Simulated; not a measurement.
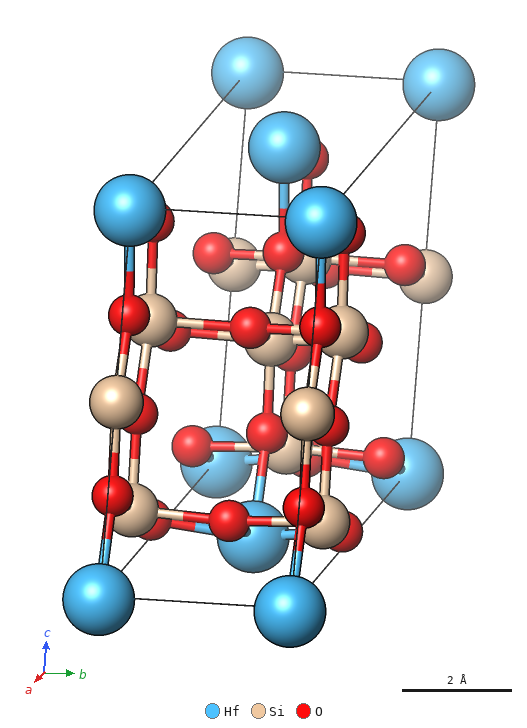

The crystal in a ball-and-stick representation, seen slightly off an axis. Lines trace the edges of the conventional unit cell.

HfSi3O8, space group Cm (No. 8), a = 9.672 Å, b = 3.625 Å, c = 7.235 Å, α = 90.00°, β = 110.77°, γ = 90.00°. The initial geometry was a structure type filled with these elements by a generator (whether the compound takes this form wasn't checked). Earlier steps of the study, as a rule a relaxation of our own, may have changed the cell and positions, so they can lie some per cent off the listed ones. The program was used for an electronic-structure calculation on it.

This one geometry was computed with an electronic-structure code (DFT, plane waves, PAW) at five levels of theory: PBE, PBE0, HSE06, PBE with spin-orbit coupling and r2SCAN. It was relaxed beforehand with r2SCAN.

Q: Which level gives the highest pressure at this volume, and what does that say about its equilibrium volume?

A: Highest: PBE (7.3 GPa) and PBE with spin-orbit coupling (7.2 GPa), which points to the largest equilibrium volume. Lowest, with the smallest volume: PBE0 (-0.9 GPa) and HSE06 (-0.9 GPa). Levels within 0.5 GPa of each other can't be told apart.

Q: How does the band gap change with the level of theory?

A: PBE with spin-orbit coupling: a gap of 4.58 eV, indirect; PBE: a gap of 4.66 eV, indirect; r2SCAN: a gap of 5.18 eV, indirect; HSE06: a gap of 6.40 eV, indirect; PBE0: a gap of 7.17 eV, indirect.

Q: Collect the results in a table.

A:
| level | cutoff (eV) | k-mesh of the run's cell | gap (eV) | pressure (GPa) |
| --- | --- | --- | --- | --- |
| PBE | 420 | 8×8×4 | 4.66 | 7.3 |
| PBE0 | 420 | 4×4×2 | 7.17 | -0.9 |
| HSE06 | 420 | 4×4×2 | 6.40 | -0.9 |
| PBE with spin-orbit coupling | 420 | 8×8×4 | 4.58 | 7.2 |
| r2SCAN | 500 | 8×8×4 | 5.18 | 0.0 |

Gaps are taken on the k-mesh, the band path or extra points of each run.

Run times: 5 timed runs behind this (inputs of 12 atoms) took 12 to 56 s of wall time each (median 31 s), on one NVIDIA H100 GPU, with 2 threads of AMD EPYC 7R13 (Zen 3). For example: PBE band structure, 12 s; r2SCAN single point, 15 s; PBE0 single point, 52 s; HSE06 single point, 56 s. The times give a sense of scale, and aren't a controlled comparison. The hosts were shared with other jobs. The program was a development build.
